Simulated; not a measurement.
A series of calculations on S31Mg33

## 1. Relaxation

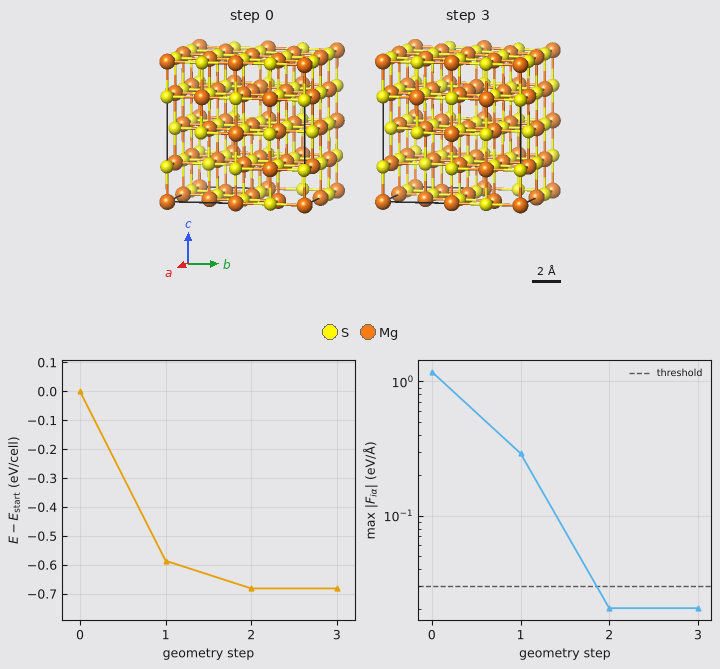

First and last geometry of a relaxation of a defect cell of composition S31Mg33 (cell charge −1), with the history of the run. A ball-and-stick model of the cell of the calculation (origin shifted), seen slightly off an axis.

Theory: DFT, PBEsol, PAW, plane waves. (plane-wave cutoff 420 eV; k-point mesh 1 × 1 × 1; mesh shifted by (0.25, 0.25, 0.25); collinear spin; atoms relaxed in a fixed cell; force threshold 0.03 eV/Å; at most 80 steps)

**What do the curves and the structures tell?**

It converged. After 3 geometry steps the energy has fallen by 0.681 eV per cell of the calculation. Largest force component: 1.2 eV/Å at the start, 0.02 eV/Å at the end. The largest move is that of a Mg atom, 0.16 Å roughly along −c. Largest moves by element: Mg 0.16 Å, S 0.10 Å. The cell doesn't change. Some distances before and after: Mg–Mg 2.519 → 2.710 Å, Mg–S 2.620 → 2.468 Å, Mg–S 2.605 → 2.474 Å, Mg–Mg 2.585 → 2.714 Å. Among the angles between lasting bonds that change: Mg–S–Mg 88.8° → 93.3°, S–Mg–S 175.3° → 179.8°, Mg–S–Mg 89.5° → 93.6°.

Limits of the set-up: the cell is charged, on a uniform background, and energies carry no finite-size correction.

## 2. Relaxation

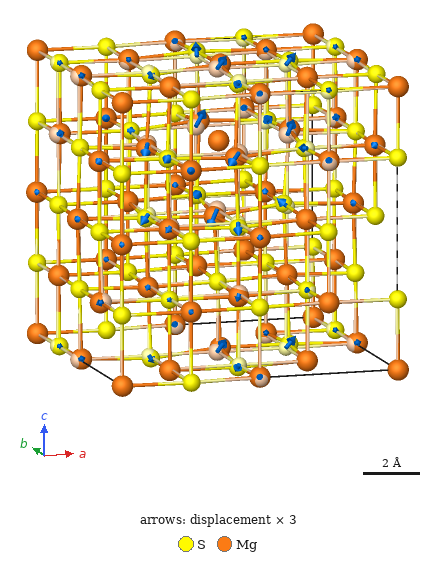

A relaxation of a defect cell of composition S$_{31}$Mg$_{33}$. The starting structure is drawn faded, the final one solid; blue arrows show the displacements, 3 times their true length.

The picture is a ball-and-stick view of the cell of the calculation (origin shifted), seen slightly off an axis.

The calculation used DFT, PBEsol, PAW, plane waves. Set-up: plane-wave cutoff 420 eV; k-point mesh 1 × 1 × 1; mesh shifted by (0.25, 0.25, 0.25); no spin polarisation; atoms relaxed in a fixed cell; force threshold 0.03 eV/Å; at most 80 steps.

### What happened in the run?

The energy falls by 1.461 eV per cell of the calculation in 4 geometry steps. The largest force component goes from 1.7 to 0.029 eV/Å. The atom that moves furthest is a Mg atom (0.31 Å along [−1 −1 −1]). By element the largest moves are Mg 0.31 Å, S 0.21 Å. The cell stays as it was. Some distances before and after: Mg–Mg 2.519 → 2.738 Å, Mg–S 2.620 → 2.450 Å, Mg–Mg 2.585 → 2.751 Å, Mg–S 2.591 → 2.443 Å. Bond angles that change, for instance: Mg–S–Mg 88.8° → 101.5°, Mg–S–Mg 89.8° → 102.2°, Mg–S–Mg 90.9° → 101.5°. The run took 4.4 s on 1 × NVIDIA GB200 with 8 threads of Arm Neoverse-V2, peak memory 1.8 GiB.

## 3. Defect

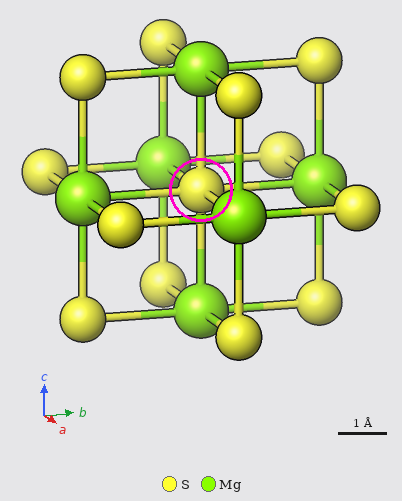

Perfect MgS. The picture is a ball-and-stick view of the atoms within 3.8 Å of one point, seen slightly off an axis.

The calculation used an electronic-structure code, DFT, PBEsol, PAW, plane waves. Set-up: plane-wave cutoff 420 eV; k-point mesh 1 × 1 × 1; mesh shifted by (0.25, 0.25, 0.25); no spin polarisation. Fermi-Dirac smearing of 0.01 eV. A uniform background neutralises the charged cell. The axes drawn are those of the host's conventional cell.

A sulfur atom is replaced by magnesium at the ringed place, in charge state +2. The supercell has 64 sites, and the atoms are relaxed at the host's cell.

### How do the neighbours respond?

In the host the S atom has 6 Mg at 2.59 Å; the Mg atom ends with 3 S at 2.62 to 2.63 Å, 3 Mg at 2.69 Å. Of the host's atoms, a magnesium atom moves furthest from its site, by 0.55 Å. The Mg atom itself moves about 1.14 Å from where it was put, the exact value depending on how a shift of the host is counted.

The relaxed defect, seen from the same direction:

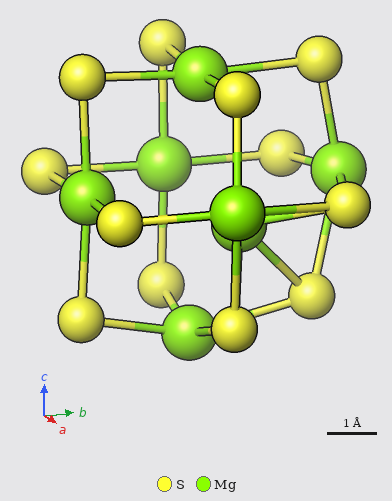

Limits of the set-up: the cell is charged, on a uniform background, and energies carry no finite-size correction.

## 4. Defect

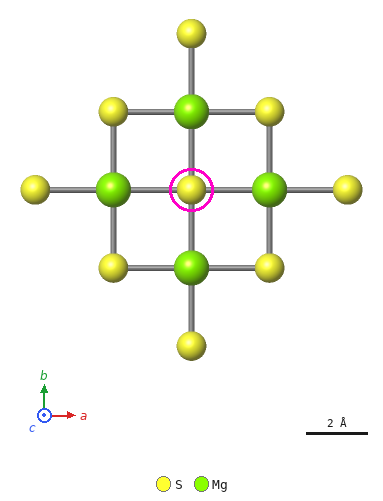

Perfect MgS. A ball-and-stick model of the atoms within 5.4 Å of one point, in a slice 4.2 Å thick across the line of sight, seen along the c axis.

The calculation used an electronic-structure code, DFT, PBEsol, PAW, plane waves. Settings: plane-wave cutoff 420 eV; k-point mesh 1 × 1 × 1; mesh shifted by (0.25, 0.25, 0.25); no spin polarisation. Fermi-Dirac smearing of 0.01 eV. A uniform background neutralises the charged cell. The axes drawn are those of the host's conventional cell.

A sulfur atom is replaced by magnesium at the ringed place, in charge state −2. The supercell has 64 sites, and the atoms are relaxed at the host's cell.

Question: How do the neighbours respond?

Answer: In the host the S atom has 6 Mg at 2.59 Å; the Mg atom ends with 6 Mg at 2.60 to 2.85 Å, 3 S at 2.95 to 3.01 Å. Of the host's atoms, a magnesium atom moves furthest from its site, by 0.51 Å. The Mg atom itself moves about 0.86 Å from where it was put, the exact value depending on how a shift of the host is counted.

The relaxed defect, seen from the same direction:

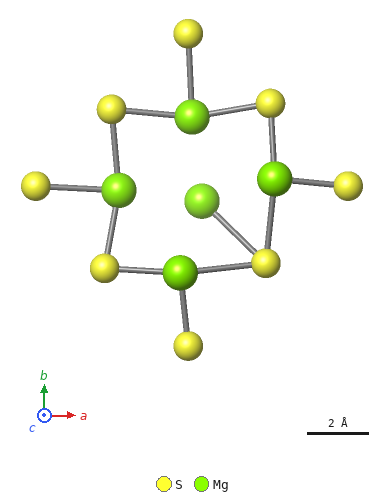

Limits of the set-up: the cell is charged, on a uniform background, and energies carry no finite-size correction.
